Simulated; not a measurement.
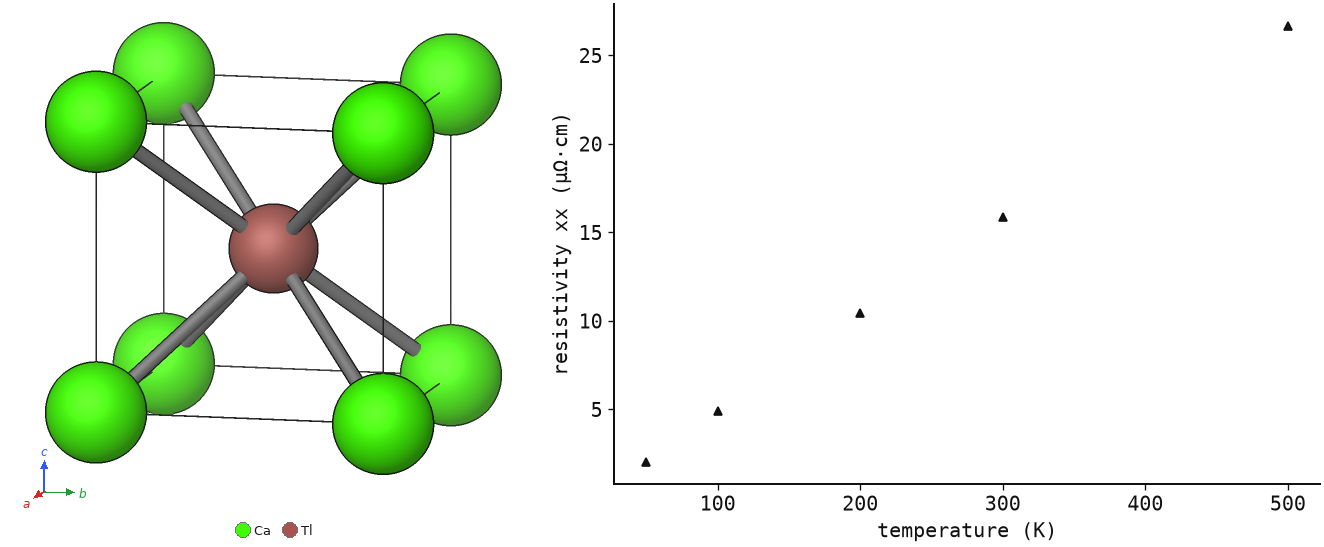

The plot gives the computed resistivity xx against temperature for CaTl, space group Pm-3m (No. 221) (cell built by us, not taken from a database). The conventional cell is drawn beside the plot.

The given structure:
```yaml
crystal:
  lattice:
    - [3.90291, 0.00000, 0.00000]
    - [0.00000, 3.90291, 0.00000]
    - [0.00000, 0.00000, 3.90291]
  atoms:
    - { symbol: Ca, position: [0.00000, 0.00000, 0.00000] }
    - { symbol: Tl, position: [0.50000, 0.50000, 0.50000] }
```

How it was computed, with an electronic-structure code: plane-wave density functional theory, PAW datasets, Methfessel-Paxton smearing 0.2 eV: resistivity and Hall coefficient from the Boltzmann equation with scattering by harmonic phonons alone, displaced supercell. Level: PBE, no spin polarisation.

```tsv
setting	value
PAW set	soft_2
wave cutoff	420 eV
k mesh	10×10×10
supercell	(2, 2, 2)
fine mesh	20×20×20
```

The resistivity zz equals the resistivity xx.

From this curve and the settings, what does the calculation give for the Hall coefficient at the same points?

The Hall coefficient falls from 6.03 ×10⁻¹¹ m³/C at temperature 50 K to 5.42 ×10⁻¹¹ m³/C at 500 K.

| temperature (K) | Hall coefficient (×10⁻¹¹ m³/C) |
| --- | --- |
| 50 | 6.03 |
| 100 | 5.87 |
| 200 | 5.71 |
| 300 | 5.61 |
| 500 | 5.42 |

Note: no spin-orbit coupling, which matters for these elements; not converged in the fine mesh; small supercell, couplings not converged in it.

Cost: the PBE phonon run behind this took 38 s on 8 threads of Arm Neoverse V2, with a peak memory of 2.8 GiB. Launch command: `dft run input.yaml --threads 8 --pin off --max-ram 15360MiB --backend cpu --events-out ev --progress --plain --runs-dir out`. The host was shared, and the program was a development build.
